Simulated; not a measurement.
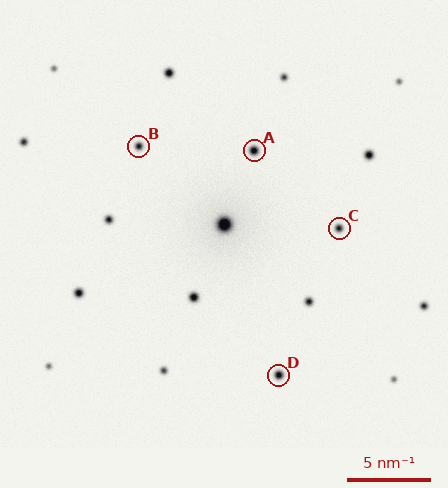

Computed electron diffraction pattern, 200 kV, single scattering only, B = 0.3 Å². The zone axis points towards the electron source and the pattern is seen from the source side.

The sample is Ni, space group P6_3/mmc (No. 194), a = 2.42 Å, c = 3.97 Å (hexagonal axes). Structure: the geometry relaxed with DFT, LDA (PW92), plane waves (420 eV) with PAW, scalar-relativistic; the starting structure was generated, so it need not be a known form of this composition.

Spot A is indexed 0 -1 0 and spot B 1 -1 -2.

> Give hkl for C, D.

C = A − B = -1 0 2 (d = 1.441 Å). D = −A − B = -1 2 2 (d = 1.033 Å).

> Which zone axis is this?

The cross product of A and B is parallel to [201]; every spot obeys hu + kv + lw = 0.

Cost: the run behind this (2 atoms in its input) took 19 s (wall time) on 2 threads of Intel Xeon 6975P-C (Granite Rapids). The host was shared, so the time is rough. The program was a development build.
